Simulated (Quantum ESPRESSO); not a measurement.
Projected density-of-states run of TiCl2 (part 2 of 2)

The same run, continued: TiCl2 (3 atoms in the cell); Kohn-Sham DFT of a periodic cell, PBE, DFT+U, JTH 2.0 PBE, spin-polarised (Quantum ESPRESSO 7.5); cutoff 489.81 eV, 3×3×2 k-mesh, Gaussian smearing of 0.05 eV, collinear spins. The structure was built on a prototype by a generator; it need not be a known phase.

Geometry of the input (Å; fractional positions):
```
3.3621  -2.0610  0.0000
3.3621  2.0610  0.0000
-0.0033  0.0000  4.7412
Ti 0.0000  0.0000  0.0000
Cl 0.6879  0.6879  0.2889
Cl 0.3121  0.3121  0.7111
```

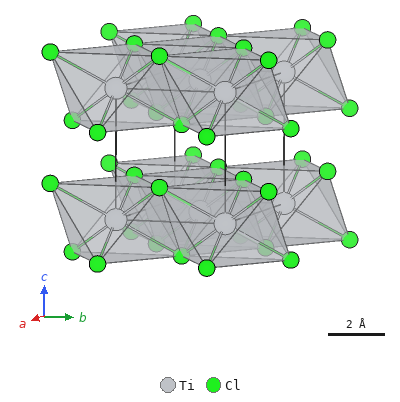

Fig. 1: The structure (polyhedral view of the cell 2 times as large as that of the calculation, set on its symmetry axes, seen slightly off an axis; polyhedra are completed across the faces of the cell).

**What the program printed, continued**
```
     negative rho (up, down):  8.528E-02 8.533E-02

     total energy              =    -342.48869101 Ry
     estimated scf accuracy    <       0.00012182 Ry

     total magnetization       =    -0.00 Bohr mag/cell
     absolute magnetization    =     1.15 Bohr mag/cell

     iteration # 15     ecut=    36.00 Ry     beta= 0.30
     Davidson diagonalization with overlap
     ethr =  4.69E-07,  avg # of iterations =  1.1

     negative rho (up, down):  8.528E-02 8.532E-02

     total energy              =    -342.48873864 Ry
     estimated scf accuracy    <       0.00004786 Ry

     total magnetization       =     0.00 Bohr mag/cell
     absolute magnetization    =     1.15 Bohr mag/cell

     iteration # 16     ecut=    36.00 Ry     beta= 0.30
     Davidson diagonalization with overlap
     ethr =  1.84E-07,  avg # of iterations =  2.0

     negative rho (up, down):  8.528E-02 8.532E-02

     total energy              =    -342.48877082 Ry
     estimated scf accuracy    <       0.00002457 Ry

     total magnetization       =     0.00 Bohr mag/cell
     absolute magnetization    =     1.15 Bohr mag/cell

     iteration # 17     ecut=    36.00 Ry     beta= 0.30
     Davidson diagonalization with overlap
     ethr =  9.45E-08,  avg # of iterations =  1.3

     negative rho (up, down):  8.528E-02 8.532E-02

     total energy              =    -342.48862368 Ry
     estimated scf accuracy    <       0.00001169 Ry

     total magnetization       =    -0.00 Bohr mag/cell
     absolute magnetization    =     1.15 Bohr mag/cell

     iteration # 18     ecut=    36.00 Ry     beta= 0.30
     Davidson diagonalization with overlap
     ethr =  4.50E-08,  avg # of iterations =  4.1

     negative rho (up, down):  8.528E-02 8.532E-02

     total energy              =    -342.48883072 Ry
     estimated scf accuracy    <       0.00000845 Ry

     total magnetization       =    -0.00 Bohr mag/cell
     absolute magnetization    =     1.15 Bohr mag/cell

     iteration # 19     ecut=    36.00 Ry     beta= 0.30
     Davidson diagonalization with overlap
     ethr =  3.25E-08,  avg # of iterations =  1.9

     negative rho (up, down):  8.528E-02 8.533E-02

     total energy              =    -342.48883715 Ry
     estimated scf accuracy    <       0.00000527 Ry

     total magnetization       =     0.00 Bohr mag/cell
     absolute magnetization    =     1.15 Bohr mag/cell

     iteration # 20     ecut=    36.00 Ry     beta= 0.30
     Davidson diagonalization with overlap
     ethr =  2.03E-08,  avg # of iterations =  2.6

     negative rho (up, down):  8.528E-02 8.533E-02

     total energy              =    -342.48881896 Ry
     estimated scf accuracy    <       0.00000220 Ry

     total magnetization       =     0.00 Bohr mag/cell
     absolute magnetization    =     1.15 Bohr mag/cell

     iteration # 21     ecut=    36.00 Ry     beta= 0.30
     Davidson diagonalization with overlap
     ethr =  8.47E-09,  avg # of iterations =  4.0

     negative rho (up, down):  8.528E-02 8.532E-02

     total energy              =    -342.48872983 Ry
     estimated scf accuracy    <       0.00000186 Ry

     total magnetization       =    -0.00 Bohr mag/cell
     absolute magnetization    =     1.15 Bohr mag/cell

     iteration # 22     ecut=    36.00 Ry     beta= 0.30
     Davidson diagonalization with overlap
     ethr =  7.16E-09,  avg # of iterations =  4.5

     negative rho (up, down):  8.528E-02 8.532E-02

     total energy              =    -342.48889240 Ry
     estimated scf accuracy    <       0.00000127 Ry

     total magnetization       =    -0.00 Bohr mag/cell
     absolute magnetization    =     1.14 Bohr mag/cell

     iteration # 23     ecut=    36.00 Ry     beta= 0.30
     Davidson diagonalization with overlap
     ethr =  4.90E-09,  avg # of iterations =  3.0

     negative rho (up, down):  8.528E-02 8.532E-02

     total energy              =    -342.48889924 Ry
     estimated scf accuracy    <       0.00000098 Ry

     total magnetization       =    -0.00 Bohr mag/cell
     absolute magnetization    =     1.14 Bohr mag/cell

     iteration # 24     ecut=    36.00 Ry     beta= 0.30
     Davidson diagonalization with overlap
     ethr =  3.78E-09,  avg # of iterations =  3.6

     negative rho (up, down):  8.528E-02 8.532E-02

     total energy              =    -342.48889374 Ry
     estimated scf accuracy    <       0.00000074 Ry

     total magnetization       =     0.00 Bohr mag/cell
     absolute magnetization    =     1.14 Bohr mag/cell

     iteration # 25     ecut=    36.00 Ry     beta= 0.30
     Davidson diagonalization with overlap
     ethr =  2.85E-09,  avg # of iterations =  3.9

     negative rho (up, down):  8.528E-02 8.532E-02

     total energy              =    -342.48890008 Ry
     estimated scf accuracy    <       0.00000068 Ry

     total magnetization       =    -0.00 Bohr mag/cell
     absolute magnetization    =     1.14 Bohr mag/cell

     iteration # 26     ecut=    36.00 Ry     beta= 0.30
     Davidson diagonalization with overlap
     ethr =  2.63E-09,  avg # of iterations =  3.9

     negative rho (up, down):  8.528E-02 8.532E-02

     total energy              =    -342.48892339 Ry
     estimated scf accuracy    <       0.00000052 Ry

     total magnetization       =     0.00 Bohr mag/cell
     absolute magnetization    =     1.14 Bohr mag/cell

     iteration # 27     ecut=    36.00 Ry     beta= 0.30
     Davidson diagonalization with overlap
     ethr =  1.99E-09,  avg # of iterations =  2.2

     negative rho (up, down):  8.528E-02 8.532E-02

     total energy              =    -342.48891322 Ry
     estimated scf accuracy    <       0.00000047 Ry

     total magnetization       =    -0.00 Bohr mag/cell
     absolute magnetization    =     1.14 Bohr mag/cell

     iteration # 28     ecut=    36.00 Ry     beta= 0.30
     Davidson diagonalization with overlap
     ethr =  1.82E-09,  avg # of iterations =  4.2

     negative rho (up, down):  8.528E-02 8.532E-02

     total energy              =    -342.48891844 Ry
     estimated scf accuracy    <       0.00000055 Ry

     total magnetization       =    -0.00 Bohr mag/cell
     absolute magnetization    =     1.14 Bohr mag/cell

     iteration # 29     ecut=    36.00 Ry     beta= 0.30
     Davidson diagonalization with overlap
     ethr =  1.82E-09,  avg # of iterations =  3.5

     negative rho (up, down):  8.528E-02 8.532E-02

     total energy              =    -342.48893014 Ry
     estimated scf accuracy    <       0.00000029 Ry

     total magnetization       =     0.00 Bohr mag/cell
     absolute magnetization    =     1.14 Bohr mag/cell

     iteration # 30     ecut=    36.00 Ry     beta= 0.30
     Davidson diagonalization with overlap
     ethr =  1.11E-09,  avg # of iterations =  3.4

     negative rho (up, down):  8.528E-02 8.532E-02

     total energy              =    -342.48891181 Ry
     estimated scf accuracy    <       0.00000036 Ry

     total magnetization       =    -0.00 Bohr mag/cell
     absolute magnetization    =     1.14 Bohr mag/cell

     iteration # 31     ecut=    36.00 Ry     beta= 0.30
     Davidson diagonalization with overlap
     ethr =  1.11E-09,  avg # of iterations =  4.2

     negative rho (up, down):  8.528E-02 8.532E-02

     total energy              =    -342.48893305 Ry
     estimated scf accuracy    <       0.00000017 Ry

     total magnetization       =     0.00 Bohr mag/cell
     absolute magnetization    =     1.14 Bohr mag/cell

     iteration # 32     ecut=    36.00 Ry     beta= 0.30
     Davidson diagonalization with overlap
     ethr =  6.35E-10,  avg # of iterations =  3.5

     negative rho (up, down):  8.528E-02 8.532E-02

     total energy              =    -342.48892772 Ry
     estimated scf accuracy    <       0.00000012 Ry

     total magnetization       =    -0.00 Bohr mag/cell
     absolute magnetization    =     1.14 Bohr mag/cell

     iteration # 33     ecut=    36.00 Ry     beta= 0.30
     Davidson diagonalization with overlap
     ethr =  4.66E-10,  avg # of iterations =  4.3

     negative rho (up, down):  8.528E-02 8.532E-02

     Magnetic moment per site  (integrated on atomic sphere of radius R)
     atom   1 (R=0.262)  charge=  9.7367  magn=  0.0034
     atom   2 (R=0.262)  charge=  5.5490  magn= -0.0033
     atom   3 (R=0.262)  charge=  5.5490  magn= -0.0033

     End of self-consistent calculation

     =================== HUBBARD OCCUPATIONS ===================
     ------------------------ ATOM    1 ------------------------
     Tr[ns(  1)] (up, down, total) =   1.31417  1.30371  2.61788
     Atomic magnetic moment for atom   1 =   0.01047
     SPIN  1
     eigenvalues:
       0.043  0.048  0.115  0.159  0.948
     eigenvectors (columns):
      -0.249  0.946 -0.004  0.048 -0.203
       0.099  0.134  0.020  0.721  0.672
      -0.707 -0.153 -0.671 -0.007  0.162
      -0.125 -0.213  0.008  0.690 -0.680
      -0.643 -0.135  0.741 -0.033  0.135
     occupation matrix ns (before diag.):
       0.085 -0.119 -0.030  0.128 -0.026
      -0.119  0.513  0.097 -0.356  0.080
      -0.030  0.097  0.100 -0.101 -0.015
       0.128 -0.356 -0.101  0.517 -0.085
      -0.026  0.080 -0.015 -0.085  0.099
     SPIN  2
     eigenvalues:
       0.030  0.054  0.122  0.154  0.944
     eigenvectors (columns):
      -0.548 -0.831  0.004 -0.024  0.094
       0.510 -0.327 -0.004 -0.785 -0.126
       0.150 -0.020 -0.673 -0.008  0.724
      -0.628  0.449  0.013 -0.618  0.147
       0.152 -0.023  0.739 -0.000  0.656
     occupation matrix ns (before diag.):
       0.055 -0.002  0.062  0.006  0.057
      -0.002  0.123 -0.082  0.040 -0.076
       0.062 -0.082  0.551  0.097  0.388
       0.006  0.040  0.097  0.102  0.089
       0.057 -0.076  0.388  0.089  0.473

     Number of occupied Hubbard levels =    2.6179

 ------ SPIN UP ------------

          k = 0.0000 0.0000 0.0000 (  1615 PWs)   bands (ev):

   -49.8661 -26.6928 -26.0763 -25.6503  -9.4145  -7.9719   1.5759   2.6257
     2.8043   3.8339   4.3948   4.9034   6.2205   9.0065   9.5692   9.7589
    10.2118  10.5604  11.2569  14.0400  15.7551  17.4693  17.8003

          k = 0.0000 0.0000-0.4159 (  1614 PWs)   bands (ev):

   -49.8638 -26.6934 -26.0768 -25.6504  -8.9726  -8.5044   2.8097   2.9927
     3.1104   3.2812   3.5148   3.5302   6.0435   9.2534   9.8601  10.2577
    10.5868  11.6853  12.5066  14.4462  14.7066  16.0122  16.2138

          k = 0.1955 0.3189 0.0001 (  1611 PWs)   bands (ev):

   -49.8651 -26.6953 -26.0866 -25.6542  -8.9683  -8.1978   1.9318   2.2522
     2.6735   3.0749   3.6093   4.0091   6.5385   9.1855  10.0663  10.2548
    10.3295  12.2630  13.3275  13.7211  15.7101  15.8709  16.2579

          k = 0.1955 0.3189-0.4157 (  1615 PWs)   bands (ev):

   -49.8648 -26.6957 -26.0867 -25.6542  -8.7027  -8.4314   1.3477   1.5252
     2.7079   3.5355   4.3665   4.4346   6.5522   9.4402   9.9125  10.1329
    10.1959  12.0986  12.3522  14.8868  16.0183  16.2403  16.7289

          k = 0.1955-0.3189 0.0001 (  1611 PWs)   bands (ev):

   -49.8638 -26.6950 -26.0767 -25.6649  -8.9664  -8.1964   1.9882   2.2520
     2.6573   3.0671   3.5963   4.0515   6.6024   9.0438  10.1179  10.2599
    10.3511  12.2536  13.3914  13.7457  15.6579  15.8616  16.3052

          k = 0.1955-0.3189-0.4157 (  1615 PWs)   bands (ev):

   -49.8635 -26.6955 -26.0772 -25.6645  -8.6935  -8.4295   1.3655   1.5709
     2.6807   3.5115   4.3904   4.4348   6.5973   9.3334   9.9025  10.1588
    10.2258  12.1697  12.3266  14.8532  15.9419  16.3137  16.7257

          k = 0.3910 0.0000 0.0003 (  1630 PWs)   bands (ev):

   -49.8636 -26.7001 -26.0840 -25.6567  -9.0083  -8.0936   1.6128   2.2467
     2.3996   3.1488   4.0834   4.1432   5.9297   9.5029  10.0342  10.2001
    10.5432  12.3254  12.7503  14.2081  14.9482  15.3993  16.1465

          k = 0.3910 0.0000-0.4156 (  1608 PWs)   bands (ev):

   -49.8645 -26.7004 -26.0840 -25.6566  -8.7556  -8.3437   1.5689   1.7032
     2.7628   3.6256   3.7382   3.8570   6.2998   9.5883   9.9337  10.1426
    10.5623  12.3036  12.4382  15.7087  15.7574  15.9475  16.5690

          k =-0.0000-0.6378-0.0000 (  1616 PWs)   bands (ev):

   -49.8629 -26.6987 -26.0851 -25.6627  -8.5647  -8.4114   1.3903   2.0579
     2.5188   3.3421   3.4735   3.8911   6.5797   9.3508   9.9078  10.1037
    10.5223  12.5613  13.9090  14.0673  14.7968  16.5023  17.4113

          k =-0.0000-0.6378-0.4159 (  1622 PWs)   bands (ev):

   -49.8633 -26.6991 -26.0854 -25.6627  -8.5391  -8.3944   1.3682   1.5661
     2.1902   2.6483   4.2408   4.5541   6.6736   9.5133  10.2718  10.3815
    10.5857  13.2651  13.3254  14.0564  14.6888  16.6016  16.9051

 ------ SPIN DOWN ----------

          k = 0.0000 0.0000 0.0000 (  1615 PWs)   bands (ev):

   -49.8613 -26.7119 -25.9266 -25.7683  -9.4197  -7.9786   1.5737   2.4997
     2.8513   3.8256   4.3839   4.9050   6.3286   8.9820   9.5644   9.7069
    10.3317  10.6138  11.3800  13.8058  15.8750  17.5111  17.6972

          k = 0.0000 0.0000-0.4159 (  1614 PWs)   bands (ev):

   -49.8594 -26.7128 -25.9265 -25.7686  -8.9791  -8.5077   2.7851   2.9954
     3.1728   3.2706   3.3662   3.5251   6.0758   9.1487  10.0711  10.3170
    10.5674  11.7104  12.4982  14.2605  14.9049  15.8200  16.3657

          k = 0.1955 0.3189 0.0001 (  1611 PWs)   bands (ev):

   -49.8595 -26.7112 -25.9390 -25.7737  -8.9732  -8.2039   1.8713   2.2378
     2.6674   3.0521   3.6783   4.0342   6.3681   9.2448  10.1402  10.3465
    10.4682  12.2147  13.2121  13.8577  15.7268  15.7914  16.3040

          k = 0.1955 0.3189-0.4157 (  1615 PWs)   bands (ev):

   -49.8606 -26.7119 -25.9385 -25.7739  -8.7079  -8.4359   1.2965   1.5033
     2.7537   3.4869   4.3945   4.4197   6.4771   9.3955   9.9754  10.1296
    10.4505  12.0610  12.2804  14.9609  16.0314  16.1552  16.7396

          k = 0.1955-0.3189 0.0001 (  1611 PWs)   bands (ev):

   -49.8598 -26.7153 -25.9341 -25.7741  -8.9749  -8.2050   1.8241   2.2365
     2.6802   3.0657   3.6876   3.9887   6.3397   9.2772  10.1083  10.3608
    10.5515  12.1851  13.0925  13.8651  15.7475  15.8321  16.2744

          k = 0.1955-0.3189-0.4157 (  1615 PWs)   bands (ev):

   -49.8604 -26.7159 -25.9337 -25.7742  -8.7145  -8.4369   1.2738   1.4893
     2.7561   3.5084   4.3657   4.4237   6.4421   9.4229   9.9417  10.1387
    10.5755  12.0008  12.2311  15.0154  16.0199  16.1685  16.7518

          k = 0.3910 0.0000 0.0003 (  1630 PWs)   bands (ev):

   -49.8587 -26.7148 -25.9320 -25.7823  -9.0090  -8.0926   1.6639   2.2553
     2.3348   3.1145   3.9120   4.2147   6.7853   9.2912   9.7401  10.0396
    10.3474  12.4645  13.2481  14.3002  14.8033  15.4637  16.1617

          k = 0.3910 0.0000-0.4156 (  1608 PWs)   bands (ev):

   -49.8591 -26.7154 -25.9321 -25.7822  -8.7353  -8.3440   1.5263   1.9046
     2.6114   3.5306   3.7157   3.9049   6.7520   9.5144   9.9371   9.9949
    10.3237  12.3784  12.7559  15.6110  15.7297  16.0494  16.5808

          k =-0.0000-0.6378-0.0000 (  1616 PWs)   bands (ev):

   -49.8577 -26.7148 -25.9387 -25.7810  -8.5759  -8.4104   1.3687   2.1966
     2.3938   3.1235   3.6392   3.8486   6.8146   9.2974   9.9571  10.1622
    10.3667  12.5850  14.0395  14.0938  14.7505  16.5549  17.4738

          k =-0.0000-0.6378-0.4159 (  1622 PWs)   bands (ev):

   -49.8582 -26.7154 -25.9385 -25.7812  -8.5390  -8.4026   1.2975   1.6241
     2.1672   2.6222   4.2746   4.5043   6.7914   9.4909  10.1606  10.4877
    10.6209  13.3293  13.4070  14.0303  14.6772  16.5167  17.0023

     the Fermi energy is     7.5711 ev

!    total energy              =    -342.48893700 Ry
     total all-electron energy =      -342.488937 Ry
     estimated scf accuracy    <       0.00000009 Ry
     smearing contrib. (-TS)   =      -0.00000000 Ry
     internal energy E=F+TS    =    -342.48893700 Ry

     The total energy is F=E-TS. E is the sum of the following terms:
     one-electron contribution =     -66.63253356 Ry
     hartree contribution      =      41.94376961 Ry
     xc contribution           =     -31.03557230 Ry
     ewald contribution        =    -123.08644404 Ry
     Hubbard energy            =       0.08180274 Ry
     one-center paw contrib.   =    -163.75995945 Ry

     total magnetization       =     0.00 Bohr mag/cell
     absolute magnetization    =     1.14 Bohr mag/cell

     convergence has been achieved in  33 iterations

     negative rho (up, down):  8.528E-02 8.532E-02

     Forces acting on atoms (cartesian axes, Ry/au):

     atom    1 type  1   force =     0.00001192   -0.00008345   -0.00002291
     atom    2 type  2   force =    -0.02736532   -0.00064793   -0.05102848
     atom    3 type  2   force =     0.02735340    0.00073139    0.05105139

     Total force =     0.081903     Total SCF correction =     0.000165

=------------------------------------------------------------------------------=
   JOB DONE.
=------------------------------------------------------------------------------=
```

**File occup.txt**
```
 0.0000  0.0000  0.0000  0.0000  0.0000
 0.0000  1.0000  0.0000  0.0000  0.0000
 0.0000  0.0000  0.0000  0.0000  0.0000
 0.0000  0.0000  0.0000  0.0000  0.0000
 0.0000  0.0000  0.0000  0.0000  0.0000
 0.0000  0.0000  0.0000  0.0000  0.0000
 0.0000  1.0000  0.0000  0.0000  0.0000
 0.0000  0.0000  0.0000  0.0000  0.0000
 0.0000  0.0000  0.0000  0.0000  0.0000
 0.0000  0.0000  0.0000  0.0000  0.0000
 0.0000  0.0000  0.0000  0.0000  0.0000
 0.0000  0.0000  0.0000  0.0000  0.0000
 0.0000  0.0000  0.0000  0.0000  0.0000
 0.0000  0.0000  0.0000  0.0000  0.0000
 0.0000  0.0000  0.0000  0.0000  0.0000
 0.0000  0.0000  0.0000  0.0000  0.0000
 0.0000  0.0000  0.0000  0.0000  0.0000
 0.0000  0.0000  0.0000  0.0000  0.0000
 0.0000  0.0000  0.0000  0.0000  0.0000
 0.0000  0.0000  0.0000  0.0000  0.0000
 0.0000  0.0000  0.0000  0.0000  0.0000
 0.0000  0.0000  0.0000  0.0000  0.0000
 0.0000  0.0000  0.0000  0.0000  0.0000
 0.0000  0.0000  0.0000  0.0000  0.0000
 0.0000  0.0000  0.0000  0.0000  0.0000
 0.0000  0.0000  0.0000  0.0000  0.0000
 0.0000  0.0000  0.0000  0.0000  0.0000
 0.0000  0.0000  0.0000  0.0000  0.0000
 0.0000  0.0000  0.0000  0.0000  0.0000
 0.0000  0.0000  0.0000  0.0000  0.0000
```

**Results in brief**

- outcome: converged
- space group (tolerance 0.01 Å): C2/m (12)
- electrons treated: 26
- free energy: −4659.7994 eV
- Fermi energy: 7.571 eV
- gap on the k-point mesh: 2.17 eV
- net moment of the cell: 0.00 μB
- integrated absolute moment: 1.14 μB
- largest force (length of the vector): 1.489 eV/Å
- hardware: 1 thread of Arm Neoverse V2, 24 GiB of memory available, shared host
- wall time: 99 s
- peak memory: 0.14 GiB

**Notes**

Notes on the run: negative rho. Points of doubt noted for this run: coarse mesh. The k-point mesh may be coarse for a cell of this size, so the results may not be converged.
